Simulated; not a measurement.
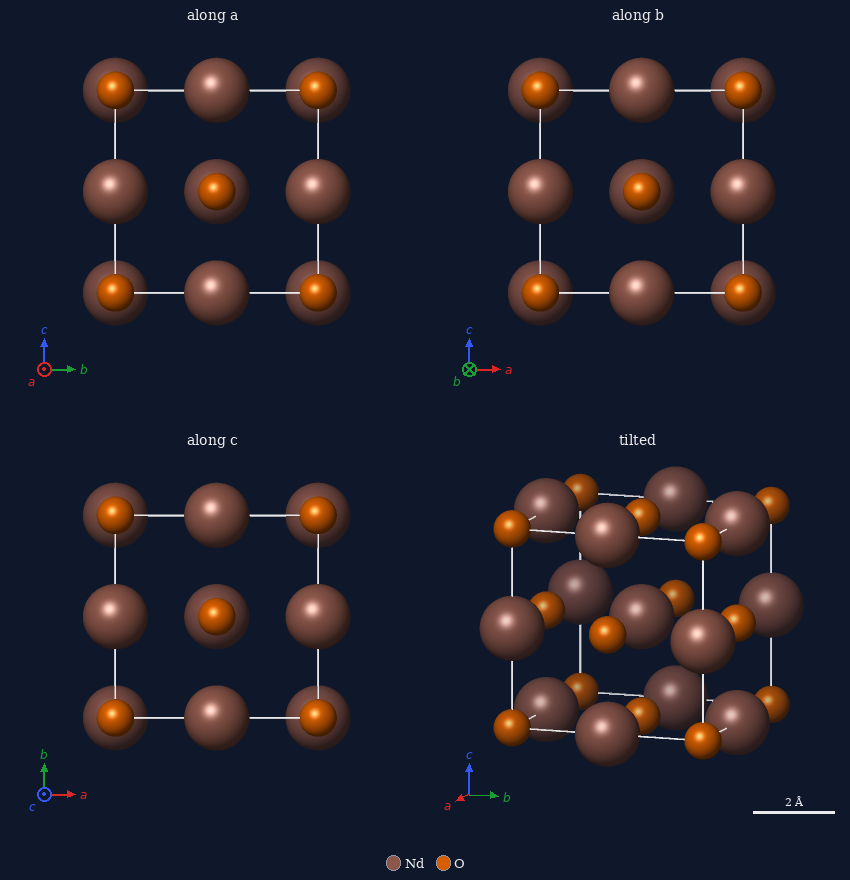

Drawn in the spheres-only manner and seen along the a axis, along the b axis, along the c axis and slightly off an axis. The box is the conventional unit cell; atoms on or close to its faces, edges and corners are drawn wherever they repeat.

Lattice parameters: a = 5.033 Å, b = 5.033 Å, c = 5.033 Å, α = 90.00°, β = 90.00°, γ = 90.00°. Put a along x and b in the xy plane.

Convert the drawing into a POSCAR file.

```
Nd O
1.0
     5.033    0.000    0.000
     0.000    5.033    0.000
     0.000    0.000    5.033
Nd O
4 4
Direct
  0.5000 0.0000 0.0000
  0.5000 0.5000 0.5000
  0.0000 0.0000 0.5000
  0.0000 0.5000 0.0000
  0.0000 0.0000 0.0000
  0.0000 0.5000 0.5000
  0.5000 0.0000 0.5000
  0.5000 0.5000 0.0000
```

The model was built from a structure type filled with these elements by a generator (whether the compound takes this form wasn't checked). Earlier steps of the study, as a rule a relaxation of our own, may have changed the cell and positions, so they can lie some per cent off the listed ones. A calculation with the program used it as input.

The run behind this (2 atoms in its input, 2 SCF iterations) needed 12 s (wall time) on 2 threads of Arm Neoverse V2, with a peak memory of 0.42 GiB. Launch command: `dft run input.yaml --threads 2 --pin off --max-ram 2662MiB --backend cpu --events-out ev --progress --plain --runs-dir out`. The host was shared, and the program was a development build.
